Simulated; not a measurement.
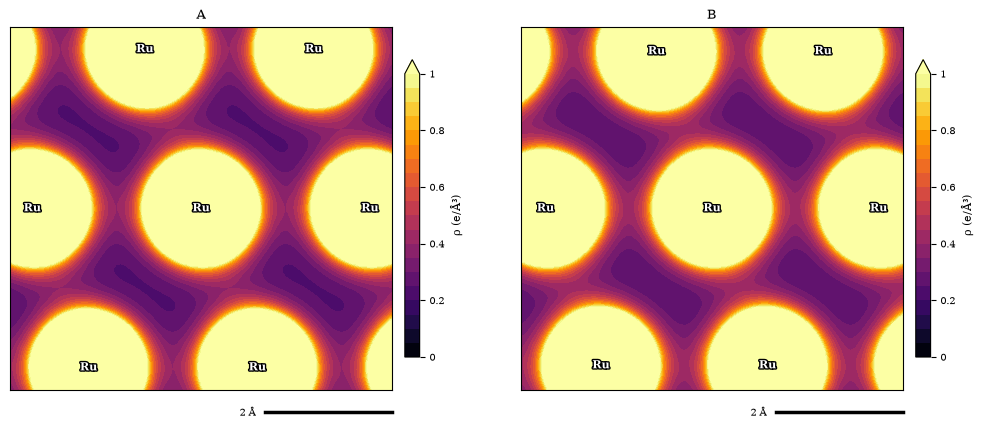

Ru. The valence charge density (pseudo) of two cells that differ in size, on the (100) plane of each (indices in the axes of the calculation cell), at one length scale and on one colour scale; one has 13.9 and the other 14.5 Å³ an atom.

Method: DFT, r2SCAN, plane waves (500 eV) with PAW, scalar-relativistic.

The larger cell:

```
CELL_PARAMETERS angstrom
-1.53620 1.53620 1.53620
1.53620 -1.53620 1.53620
1.53620 1.53620 -1.53620
ATOMIC_POSITIONS crystal
Ru 0.00000 0.00000 0.00000
```

The smaller cell: a = 2.626 Å, b = 2.626 Å, c = 2.626 Å, α = 109.47°, β = 109.47°, γ = 109.47°.

Q: Which is the denser cell? Describe the effect of the change.

A: Panel B is the smaller cell, by 4 % in volume. From the larger cell to the smaller, the shortest Ru–Ru contact goes from 2.66 to 2.63 Å, and the density at its midpoint from 0.4 to 0.43 e/Å³.

Of two timed runs behind this, the shorter needed 6.5 s of wall time and the longer 11 s, on one thread of Intel Xeon Platinum 8259CL (Skylake/Cascade Lake). Of these: r2SCAN equation of state, 6.5 s. The hosts were shared with other jobs. The program was a development build.
